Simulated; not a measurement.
HfC

```yaml
crystal:
  lattice:
    - [2.93906, 0.00000, 0.00000]
    - [0.00000, 2.93906, 0.00000]
    - [0.00000, 0.00000, 2.93906]
  atoms:
    - { symbol: Hf, position: [0.00000, 0.00000, 0.00000] }
    - { symbol: C, position: [0.50000, 0.50000, 0.50000] }
```

Space group Pm-3m; started from the CsCl prototype, which need not be the ambient phase; changed on purpose from its base cell (volume × 1.040); computed pressure about −7 GPa in this cell.

Level of theory: DFT PBE, scalar-relativistic, plane waves, PAW.

The density is the valence pseudo-density of a PAW calculation; it isn't the true density close to the nuclei.

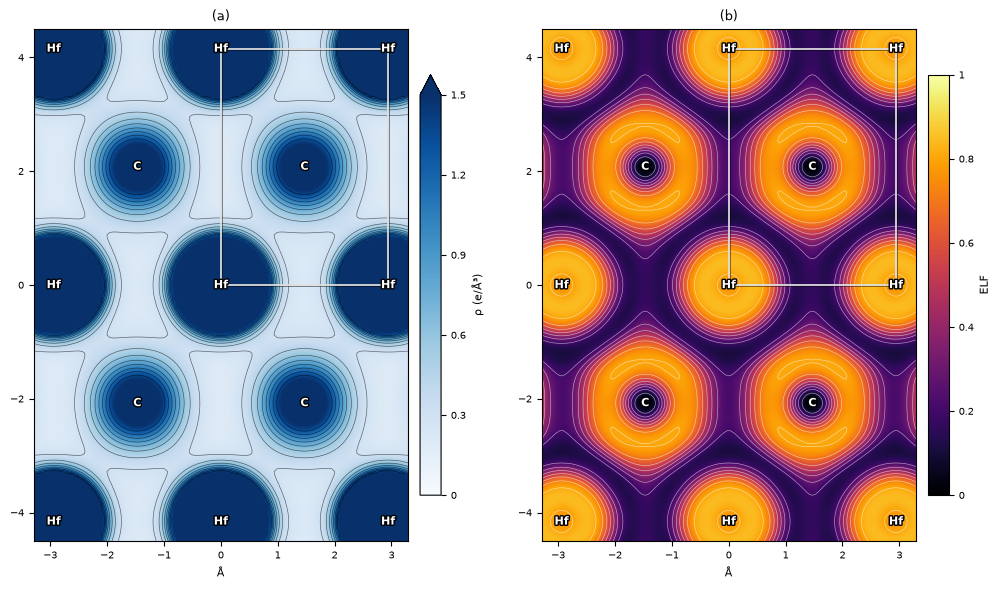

Figure 1. (a) valence pseudo-density; (b) electron localisation function on the (11̄0) plane of the conventional cell.

Q: Interpret the plot.

A: The section cuts through Hf and C sites. Hf–C (2.55 Å): the density is about 0.32 e/Å³ at the midpoint; the ELF peaks at about 0.80 in the valence shell of C, 0.7 Å from its nucleus, and is about 0.20 at the midpoint; no shared electron pair shows on this line. Hf–Hf (2.94 Å): ρ is about 0.21 e/Å³ halfway; the ELF is about 0.15 at the midpoint: no localised pair shows between them. Between the atoms the lowest density in this plane is 0.19 e/Å³. The features right at Hf lie inside the PAW spheres, where the map follows smoothed inner orbitals and isn't to be read closely.

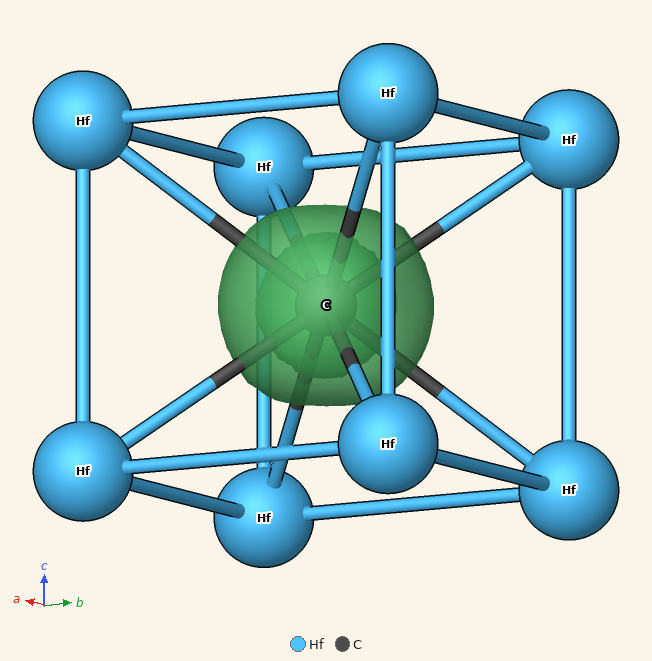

Figure 2. Isosurface of the electron localisation function at 0.75 (green), seen at an oblique angle. Only the valence region is drawn (cores and ρ < 0.01 e/Å³ removed). Sticks mark near contacts.

Q: Describe the localisation domains.

A: The ELF exceeds this value in one region wrapped around C (its valence shell), counted in one cell of 2 atoms. Regions shared between cells count once.

Q: Does the calculation make it a metal, or give it a gap?

A: It has no gap at the Fermi level in this calculation.

The PBE single point behind this (2 atoms in its input) took 1.7 s (wall time) on 2 threads of Arm Neoverse V1, with a peak memory of 0.32 GiB. Launch command: `dft run input.yaml --threads 2 --pin off --max-ram 2662MiB --backend cpu --events-out ev --progress --plain --runs-dir out`. The host was shared with other jobs. The program was a development build.
